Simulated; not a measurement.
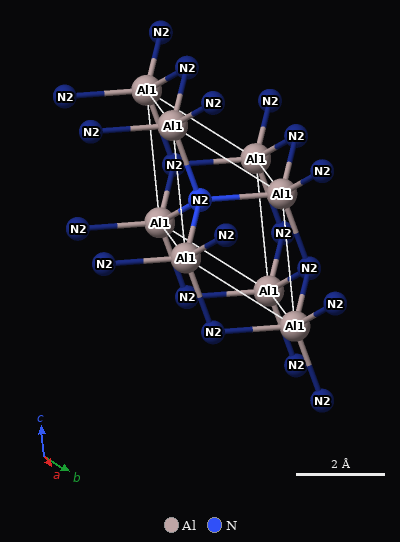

**Figure 1.** The input geometry (ball-and-stick view of the reduced cell, seen slightly off an axis; neighbours outside the cell are drawn fainter; atoms are numbered from 1 in the order of the input).

**Band-structure calculation of AlN**

AlN (I-4m2, 2 atoms in the cell), computed with DFT, PBE, plane waves, PAW, no spin polarisation.

The structure was built on a prototype by a generator. The geometry comes from this level: r2SCAN (a point of a series of strains). It belongs to a series of runs on one base structure; here: uniaxial_x strain +2.5%. Figures and captions count atoms from 1; the log counts them from 0 in places.

**Input**
```yaml
crystal:
  lattice:
    - [0.0, 2.1848764128, 2.1848764128]
    - [2.2394983231, 0.0, 2.1848764128]
    - [2.2394983231, 2.1848764128, 0.0]
  atoms:
    - { symbol: Al, position: [0.0, 0.0, 0.0] }
    - { symbol: "N", position: [0.25, 0.25, 0.25] }
kpoints:
  mp_grid: { grid: [10, 10, 10] }
  band_path:
    path:
      - [0.0, 0.0, 0.0]
      - [-0.5, -0.5, 0.0]
      - [-0.375, -0.375, 0.25]
      - [-0.375, 0.0, 0.375]
      - [0.0, 0.0, 0.5]
      - [-0.5, -0.25, 0.25]
    npoints: 1
hamiltonian:
  xc: pbe
scf:
  occupations: { method: fermi_dirac, width: 0.02 }
  n_extra_bands: 4
output:
  forces: true
  stress: true
  eigenvalues: true
  write_density: true
  write_potential: true
  elf: true
  volumetric_format: npy
```

Hardware: 2 threads of an x86-64 CPU, shared host.

Launched with:
```bash
dft run input.yaml --threads 2 --pin off --max-ram 2211MiB --backend cpu --events-out ev --progress --plain --runs-dir out
```

**Log**
```
scf.n_extra_bands = 4 over 4 filled bands (N_el = 8.0): the run solves 8 bands
Engine: dft, x86_64-unknown-linux-gnu
Pseudopotentials: kind: paw
Pseudopotential: Al, paw, valence charge 3, recommended cutoff 420 eV (normal), Al.paw
Pseudopotential: N, paw, valence charge 5, recommended cutoff 420 eV (normal), N.paw
Functional definition: PBE
  parameter kappa = 0.804
  parameter beta = 0.06672455060314922
  exchange = pbe_x(kappa = kappa, mu = beta*pi^2/3)
  correlation = pbe_c(beta = beta)
Crystal: 2 atoms, lattice volume = 21.381 Å³
Basis set: ecut = 420 eV, 411 PW (Γ), exchange–correlation on 48×48×48 points (8 copies of the dense FFT grid, shifted against one another)
Bands: 8, of which v1, the nominal top of the filled ones, is band 4 counted from 1 (3 counted from 0)
Symmetry: 8 space group operations
Space group: I-4m2 (ITA 119), of the structure as read, at distance tolerance 2.8e-5 Å
k-points: 102 of 1000 (time reversal used)
Non-local potential: Al, projectors of the file, l = 0: 2, l = 1: 2, l = 2: 1
Non-local potential: N, projectors of the file, l = 0: 2, l = 1: 2, l = 2: 1
PAW form: soft (Blöchl's): semilocal exchange-correlation on the pseudo side does not see the compensation charge
PAW one-centre angular grid: Al, 110 points (default); XC on 64 Gauss nodes
PAW one-centre angular grid: N, 110 points (default); XC on 64 Gauss nodes
Initial density: superposition of atomic densities (neutral atoms: chi_scale 0, normalization atom), corrected by the library's trained network
Initial wavefunctions: pseudopotential atomic-orbital guess
Functional: x = pbe(κ = 0.804, μ = 0.2195149727645171), c = pbe(β = 0.06672455060314922)
SCF iter   1: F=—  HF=-924.207019 eV  |F-HF|=—  |Δ(HF+E_count)|=         —  Δρ=7.10e-4  dr2=3.92e-5  ethr=1.77e-3  ⟨swp⟩=4.9  Hψ=6008  notcnv=0
preconditioner: auto → none  [insulator: Δε(μ)=3.243 eV  Ē_g=15.149 eV  σ=0.020 eV  W_gap=1.00  n_scr=0 (ndim 8)  ℏωp=22.7 eV  f_vac=0.000  D(μ)=0.00/eV (n_scr^D=0)  ε∞_Penn≈3.2]
SCF iter   2: F=—  HF=-924.207171 eV  |F-HF|=—  |Δ(HF+E_count)|=   1.52e-4  Δρ=3.39e-4  dr2=9.07e-6  ethr=4.91e-7  ⟨swp⟩=2.5  Hψ=2116  notcnv=0
SCF iter   3: F=—  HF=-924.207206 eV  |F-HF|=—  |Δ(HF+E_count)|=   3.47e-5  Δρ=1.83e-4  dr2=5.00e-6  ethr=1.13e-7  ⟨swp⟩=2.0  Hψ=1224  notcnv=0
iter 4 did not close the SCF: its close was put off for the readings that it lacked (scf_convergence_deferred on its scf_iter line)
SCF iter   4: F=-924.207207 eV  HF=-924.207207 eV  |F-HF|=1.45e-7  |Δ(HF+E_count)|=   6.88e-7  Δρ=2.39e-5  dr2=3.78e-8  ethr=6.26e-8  ⟨swp⟩=2.5  Hψ=1186  notcnv=0
iter 5 did not close the SCF: its close was put off for the readings that it lacked (scf_convergence_deferred on its scf_iter line)
SCF iter   5: F=-924.207207 eV  HF=-924.207207 eV  |F-HF|=1.97e-9  |Δ(HF+E_count)|=   1.52e-7  Δρ=3.41e-6  dr2=9.24e-10  ethr=4.73e-10  ⟨swp⟩=2.1  Hψ=1165  notcnv=0
SCF iter   6: F=-924.207207 eV  HF=-924.207207 eV  |F-HF|=1.02e-11  |Δ(HF+E_count)|=   2.25e-9  Δρ=2.76e-7  dr2=6.62e-12  ethr=1.15e-11  ⟨swp⟩=4.0  Hψ=3480  notcnv=0
SCF 1 converged in 6 iterations: F = -924.207207 eV  dr2 = 6.62e-12
  greatest PAW one-centre occupation: 0.787 electrons in one spin orbital (limit 2), on the N atom at site 1 (counted from 0), in its partial waves of l = 0
```

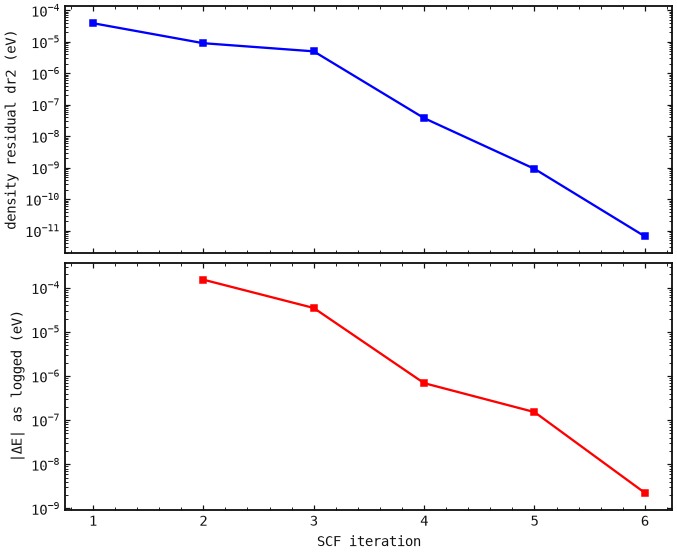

**Figure 2.** Convergence of the self-consistent field: density residual dr2 and size of the energy change against the SCF iteration. The residual falls at every step.

```
NSCF: frozen V_eff on 6 k-points
SCF converged after 6 iterations
Free energy (F): -924.207207 eV
Harris-Foulkes:  -924.207207 eV  (|F-HF|=1.02e-11)
Internal energy: -924.207207 eV  (E = F + TS)
E sigma→0 (E₀):  -924.207207 eV
Fermi energy:    8.373683 eV
--- Per-component energies (eV) ---
  E_band       = 13.629036
  E_kinetic    = 158.358738
  E_local      = -225.116389  (includes V_loc(G=0)·N_el)
  E_nonlocal   = 55.282838
  E_hartree    = 77.881271
  E_xc         = -101.517392
  E_vxc        = -107.545942  (∫ρ·V_xc dr)
  E_paw        = -595.018704  (= ΣΔE_a)
  E_vpaw       = -23.112857  (= ΣTr[D̂ρ^β])
  E_aug_tail   = 0.000098  (compensation charges beyond the density's cutoff)
  E_ewald      = -294.077666
  E_smearing   = -0.000000  (= −TS)
  E_closure    = 0.000000  (closes the sum)
  Σ components = -924.207207   (vs F -924.207207, Δ=0.00e0)
--- Forces (eV/Å), atoms counted from 1 ---
  atom   1  Al     0.00000000     0.00000000     0.00000000
  atom   2  N      0.00000000     0.00000000    -0.00000000
  max |Σ_I F_I| component: 5.55e-17 eV/Å
--- Stress (GPa, compression-positive) ---
       -2.757188       0.000000       0.000000
        0.000000       0.784404       0.000000
        0.000000       0.000000       0.784404
  P = ⅓ Tr σ = -0.3961 GPa (-3.961 kbar)
--- Band table (eV; the first three rows and the last of 102) ---
  k-point 0: bands = ["-8.1161", "6.6342", "6.7412", "6.7412", "10.6613", "19.0242", "19.0242", "19.0497"]
  k-point 1: bands = ["-7.9743", "5.8921", "6.6135", "6.6971", "11.3313", "18.6269", "19.1587", "19.1728"]
  k-point 2: bands = ["-7.5714", "4.3135", "6.4658", "6.5875", "12.4592", "17.8119", "19.0014", "19.2215"]
  k-point 101: bands = ["-5.4619", "2.7354", "3.6798", "4.1487", "12.2232", "17.2785", "18.4384", "19.0331"]
```

**File bands.tsv**
```
# k_distance	band_0	band_1	band_2	band_3	band_4	band_5	band_6	band_7
# fermi_ev = 8.373683
# lock_threshold_ev = 1e-6
# [0, 0, 0] at k_distance = 0.000000
# [-0.5, -0.5, 0] at k_distance = 1.437881
# [-0.375, -0.375, 0.25] at k_distance = 1.940088
# [-0.375, 0, 0.375] at k_distance = 2.806348
# [0, 0, 0.5] at k_distance = 3.683324
# [-0.5, -0.25, 0.25] at k_distance = 4.700060
# levels_relative_to = fermi_ev
# free_energy_ev = -924.207207
# largest_residual_norms_ev = 1.679e-4 1.599e-4 2.205e-4 2.362e-4 1.568e-3 9.718e-4 9.704e-4 8.194e-4
0.000000	-16.489754	-1.739464	-1.632497	-1.632497	2.287642	10.650483	10.650483	10.676041
1.437881	-13.876538	-6.408886	-3.479360	-3.470045	1.608580	6.668886	12.076031	13.304485
1.940088	-13.910738	-5.795364	-5.224093	-3.080595	3.388832	8.119870	11.211555	12.132840
2.806348	-13.910738	-5.795364	-5.224093	-3.080595	3.388832	8.119870	11.211555	12.132840
3.683324	-14.520655	-7.405380	-2.247448	-2.041401	5.453932	8.016642	9.128572	9.540362
4.700060	-13.831287	-5.382212	-4.993549	-4.289119	4.158444	9.534028	9.676643	10.115906
```

**File rho_z.tsv**
```
# z_ang	rho[e/angstrom^3]
# format = dft-planar-average/11
# lattice	0.000000000	2.184876413	2.184876413
# lattice	2.239498323	0.000000000	2.184876413
# lattice	2.239498323	2.184876413	0.000000000
# sites	2
# site	13	0.000000000	0.000000000	0.000000000
# site	7	1.119749162	1.092438206	1.092438206
0.000000	3.325277e-1
0.130364	4.170901e-1
0.260729	5.127363e-1
0.391093	6.054392e-1
0.521457	6.769302e-1
0.651822	7.148346e-1
0.782186	7.174789e-1
0.912550	6.891183e-1
1.042915	6.332871e-1
1.173279	5.540963e-1
1.303643	4.623645e-1
1.434008	3.739880e-1
1.564372	3.004297e-1
1.694736	2.442690e-1
1.825101	2.031558e-1
1.955465	1.739842e-1
2.085829	1.539669e-1
2.216194	1.411935e-1
2.346558	1.353519e-1
2.476922	1.376410e-1
2.607286	1.499304e-1
2.737651	1.740879e-1
2.868015	2.117413e-1
2.998379	2.641586e-1
```

**File v_z.tsv**
```
# z_ang	v_es[eV]	v_tot[eV]
# format = dft-planar-average/11
# xc	pbe
# density_cutoff_ev	1680
# datasets	Al=:simpson_from_first_knot:soft	N=:simpson_from_first_knot:soft
# lattice	0.000000000	2.184876413	2.184876413
# lattice	2.239498323	0.000000000	2.184876413
# lattice	2.239498323	2.184876413	0.000000000
# sites	2
# site	13	0.000000000	0.000000000	0.000000000
# site	7	1.119749162	1.092438206	1.092438206
0.000000	2.062823e0	-9.983760e0
0.130364	9.748652e-1	-1.156222e1
0.260729	-3.832041e-1	-1.325550e1
0.391093	-1.735288e0	-1.474146e1
0.521457	-2.745041e0	-1.567215e1
0.651822	-3.084921e0	-1.578272e1
0.782186	-2.557987e0	-1.495950e1
0.912550	-1.178183e0	-1.327108e1
1.042915	8.338132e-1	-1.091641e1
1.173279	3.130985e0	-8.191487e0
1.303643	5.362543e0	-5.450488e0
1.434008	7.255307e0	-2.987735e0
1.564372	8.584880e0	-1.073064e0
1.694736	9.176556e0	2.713272e-2
1.825101	9.060164e0	3.127189e-1
1.955465	8.454989e0	1.007989e-2
2.085829	7.485349e0	-7.949245e-1
2.216194	6.290780e0	-1.936891e0
2.346558	5.122019e0	-3.148858e0
2.476922	4.186705e0	-4.385049e0
2.607286	3.569393e0	-5.634822e0
2.737651	3.206176e0	-6.766087e0
2.868015	2.988350e0	-7.728055e0
2.998379	2.709888e0	-8.712543e0
```

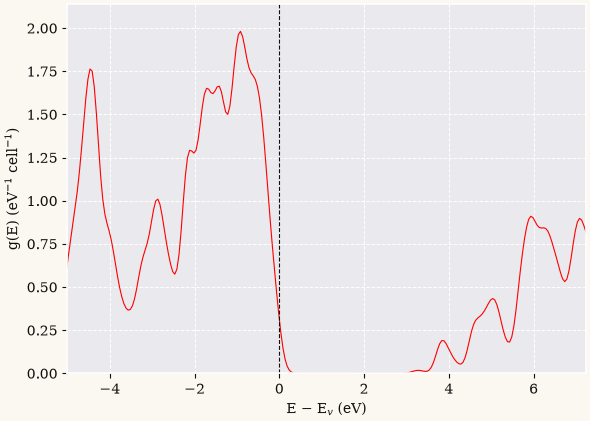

**Figure 3.** Density of states (the curve is built from the levels of the k mesh with Gaussians 0.3 eV wide, which also blur the band edges), with energies from the valence-band top. There is a gap of 3.24 eV on the k-point mesh. Small ripples come from the finite k-point mesh.

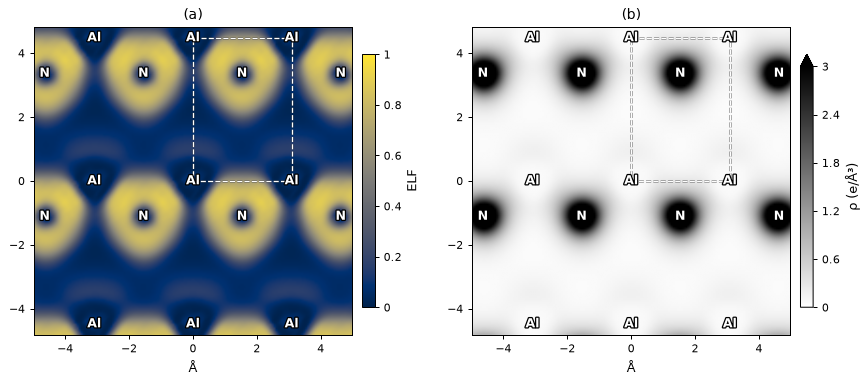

**Figure 4.** (a) ELF; (b) valence electron density on the (100) plane of the conventional cell. The section cuts through Al and N sites. Away from the nuclei the density in this plane falls to 0.05 e/Å³ at its lowest. The plotted fields are those of the smooth pseudo-waves, so they aren't physical inside the PAW spheres.

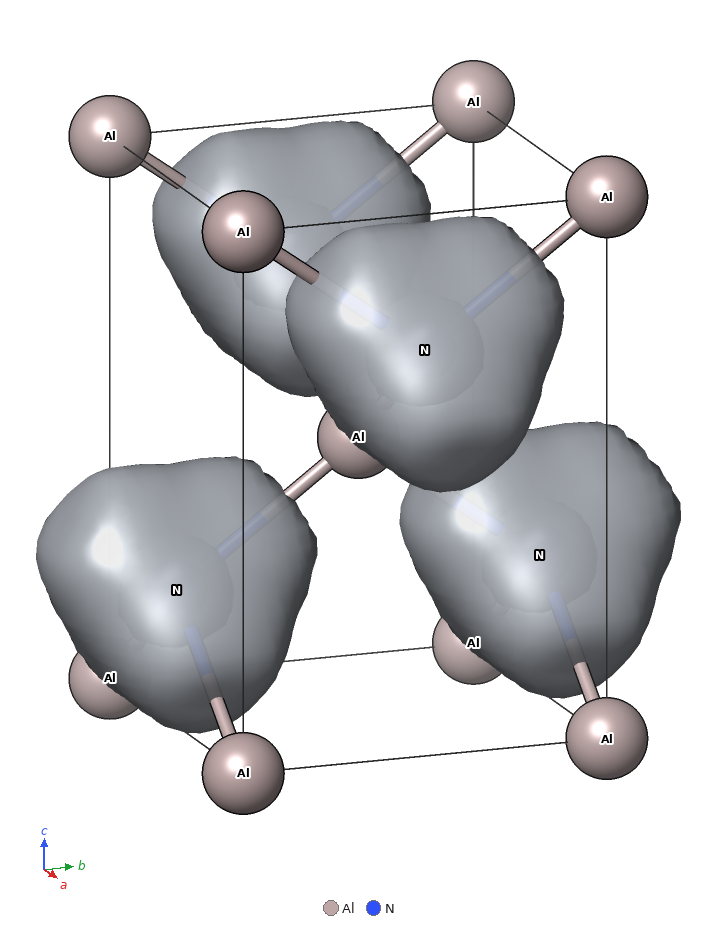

**Figure 5.** Isosurface of the electron localisation function at 0.7 (grey), seen slightly off an axis. Only the valence region is drawn (cores and ρ < 0.01 e/Å³ removed). Sticks mark near contacts. The outline is the cell set on symmetry axes. Along the contacts the grid gives the following. Al–N (1.91 Å): the ELF peaks at about 0.90 between the atoms, which marks a polar covalent bond.

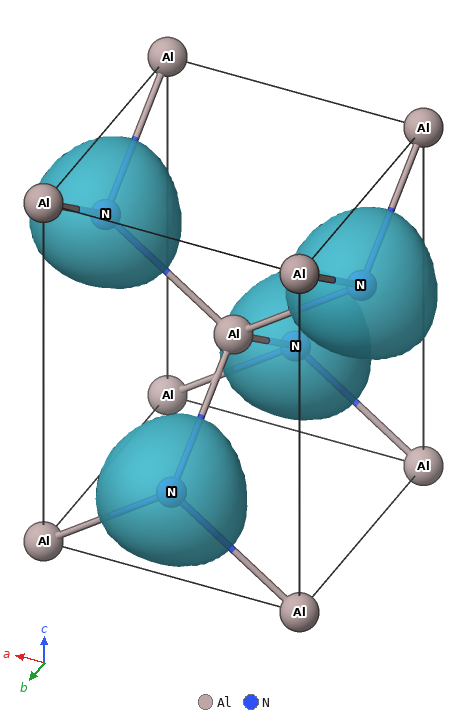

**Figure 6.** Isosurface of the valence pseudo-density at 0.8 e/Å³ (cyan), seen at an oblique angle. Sticks mark near contacts. The outline is the cell set on symmetry axes. At this value the density breaks into separate islands; it holds about 50 % of the electrons treated as valence. It is pinched off along the Al–N (1.91 Å) contacts. On the grid the lowest density along these lines, outside the cores, is 0.55 e/Å³ (Al–N, 1.91 Å).

**Results in brief**

```csv
quantity,value
outcome,converged
space group (tolerance 0.01 Å),I-4m2 (119)
electrons treated,8
free energy,−924.2072 eV
Fermi energy,8.374 eV
gap on the k-point mesh,3.24 eV
pressure,−0.40 GPa
largest force (length of the vector),under 0.001 eV/Å
wall time,1.4 s (CPU time 2.4 s)
peak memory,0.43 GiB
```
